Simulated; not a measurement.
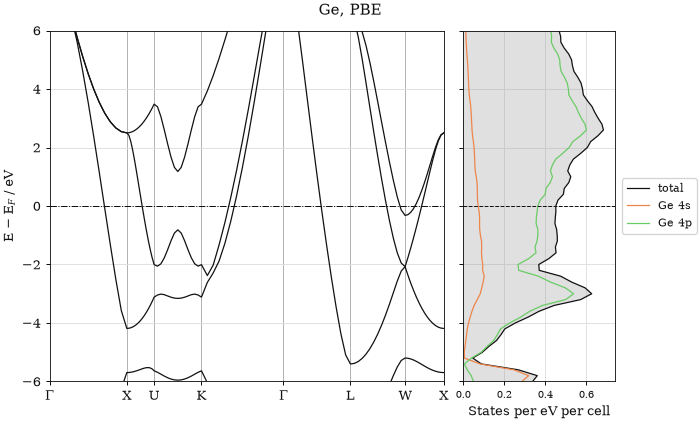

Band structure and density of states. Energies are counted from the Fermi level. The path runs straight from each named point to the next. The partial curves are projected on atomic shells.

### What lattice type does the k path imply?

A face-centred cubic lattice: the path Γ–X–U–K–Γ–L–W–X runs through the special points of its Brillouin zone.

This input was run:

```
crystal:
  lattice:
    - [0.0, 2.1393227805, 2.1393227805]
    - [2.1393227805, 0.0, 2.1393227805]
    - [2.1393227805, 2.1393227805, 0.0]
  atoms:
    - { symbol: Ge, position: [0.0, 0.0, 0.0] }
kpoints:
  mp_grid: { grid: [16, 16, 16] }
  band_path:
    path:
      - [0.0, 0.0, 0.0]
      - [0.5, 0.0, 0.5]
      - [0.625, 0.25, 0.625]
      - [0.375, 0.375, 0.75]
      - [0.0, 0.0, 0.0]
      - [0.5, 0.5, 0.5]
      - [0.5, 0.25, 0.75]
      - [0.5, 0.0, 0.5]
    npoints: 14
scf:
  occupations: { method: fermi_dirac, width: 0.08 }
hamiltonian:
  xc: pbe
  pseudopotentials: { kind: all_electron, lapw: { basis_error: 0.001 } }
output:
  forces: true
  stress: true
  eigenvalues: true
  populations: true
  dos: { projected: true, de: 0.2, e_range: [-14, 8] }
```

Launched with:
```bash
dft run input.yaml --threads 1 --pin off --max-ram 2048MiB --backend cpu --events-out ev --progress --plain --runs-dir out
```

### Does this material conduct, going by its bands?

A metal: 3 bands cross the Fermi level along this path.

### On which lines of the path do bands cross the Fermi level?

Bands cross the Fermi level on Γ–X, X–U, K–Γ, Γ–L, L–W and W–X, and not on U–K.

### Which states dominate at the Fermi level?

By projected weight, the states within 0.3 eV of the Fermi level are Ge 4p (85 %) and Ge 4s (15 %).

### What is the density of states at the Fermi level?

The density of states at the Fermi level is about 0.45 per eV and cell (mean within 0.25 eV).

Cost: the calculation behind this needed 28 s of wall time on one thread (processor not recorded). The program was a development build.
